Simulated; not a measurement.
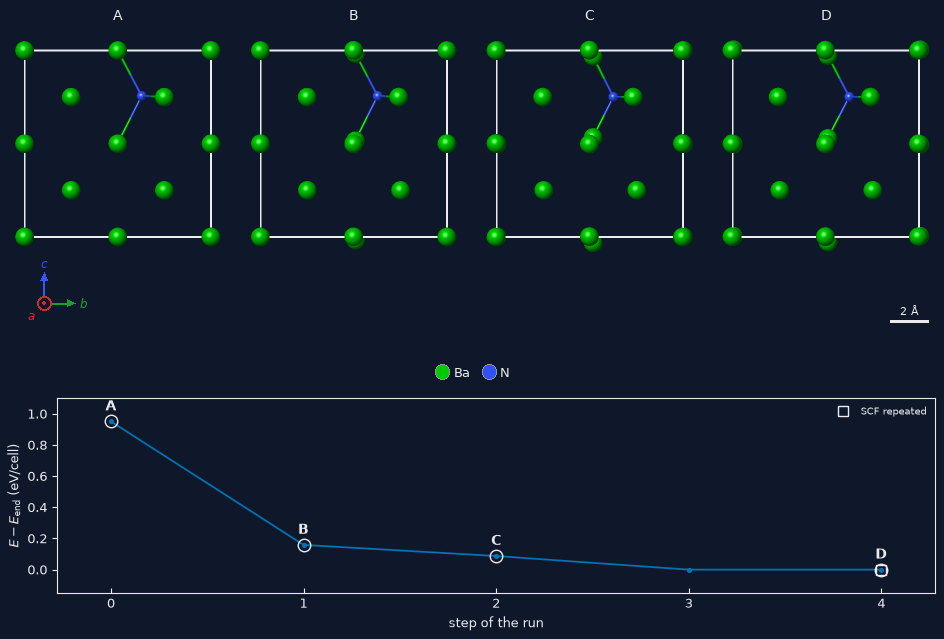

Frames of a relaxation of a defect cell of composition Ba16N, marked on the history of the run. A ball-and-stick model of the cell of the calculation (origin shifted), seen along the a axis.

It is an interstitial N in bcc Ba. The run was meant to prepare an end point of a later path (interstitial hop) calculation, from a guessed geometry.

All numbers below come from DFT PBE, scalar-relativistic, plane waves, PAW. Set-up: plane-wave cutoff 420 eV; k-point mesh 2 × 2 × 2; occupations fermi dirac; smearing width 0.15 eV; no spin polarisation; atoms relaxed in a fixed cell; force threshold 0.03 eV/Å; at most 60 steps.

Describe the path.

Answer. The energy falls by 0.951 eV per cell of the calculation in 3 accepted moves (4 points after the start). The largest force component goes from 1.2 to 0.02 eV/Å. 1 step only repeated the SCF at the same geometry. A Ba atom moves most: 0.31 Å along [0 1 3]. Largest moves by element: Ba 0.31 Å, N 0.07 Å. The cell stays as it was. Near-neighbour distances that change, for instance: Ba–N 2.873 → 2.507 Å, Ba–N 2.822 → 2.507 Å, Ba–N 2.774 → 2.507 Å. Bond angles that change, for instance: Ba–N–Ba 99.5° → 102.1°, Ba–N–Ba 128.2° → 126.1°. The run took 2.1 min on 4 threads of AMD EPYC 7R43 64-Core Processor (Zen 3) (shared host), peak memory 3.3 GiB. From step 0 to 1: Ba atoms move most (0.20 Å), energy −0.792 eV per cell of the calculation. From step 1 to 2: a Ba atom moves most (0.20 Å), energy −71.5 meV per cell of the calculation. From step 2 to 4: Ba atoms move most (0.09 Å), energy −87.3 meV per cell of the calculation.

Limits of the set-up: the cell has an odd number of electrons but was run without spin polarisation.
